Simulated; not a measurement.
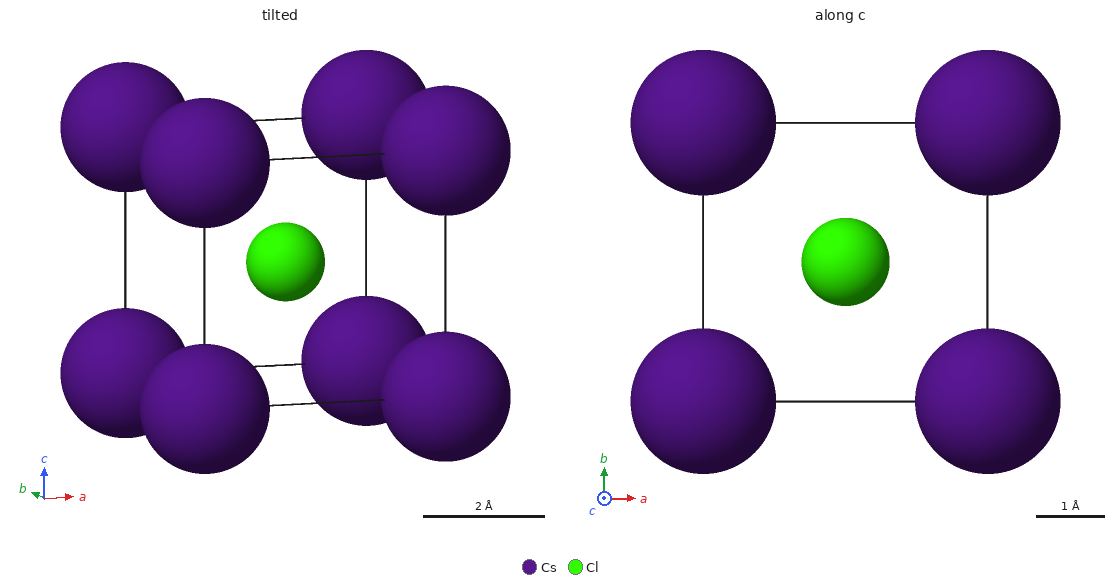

An orthographic spheres-only view of the structure, slightly off an axis and along the c axis. The lines enclose the unit cell; boundary atoms appear with their images.

CsCl, a = 4.229 Å, b = 4.141 Å, c = 4.141 Å, α = 90.00°, β = 90.00°, γ = 90.00°. Strictly the space group is P4/mmm (No. 123, within 0.01 Å). It is a distorted form of a primitive cubic structure, space group Pm-3m (No. 221) within 0.25 Å: caesium chloride (CsCl, B2) type. It goes back to a structure type filled with these elements by a generator (whether the compound takes this form wasn't checked). The cell was then strained or its atoms displaced on purpose. It was the input of a calculation with the program.

This one geometry was computed with an electronic-structure code (DFT, plane waves, PAW) at three levels of theory: PBE, r2SCAN and HSE06. It was relaxed with r2SCAN and then strained.

Q: How does the band gap change with the level of theory?

A: PBE: a gap of 5.09 eV, direct; r2SCAN: a gap of 5.84 eV, direct; HSE06: a gap of 6.39 eV, direct.

Q: Collect the results in a table.

A:
| level | cutoff (eV) | k-mesh of the run's cell | gap (eV) | pressure (GPa) |
| --- | --- | --- | --- | --- |
| PBE | 420 | 6×6×6 | 5.09 | 0.4 |
| r2SCAN | 500 | 6×6×6 | 5.84 | -0.4 |
| HSE06 | 420 | 4×4×4 | 6.39 | 0.1 |

Gaps are taken on the k-mesh, the band path or extra points of each run.

Wall time of the runs with 2 atoms in the input: PBE single point, 0.74 s; r2SCAN single point, 1.7 s; HSE06 single point, 14 s. They ran on 4 threads of Arm Neoverse V2. Launch command: `dft run input.yaml --threads 4 --pin off --max-ram 3686MiB --backend cpu --events-out ev --progress --plain --runs-dir out`. The times give a sense of scale, and aren't a controlled comparison. The hosts were shared, and the program was a development build.
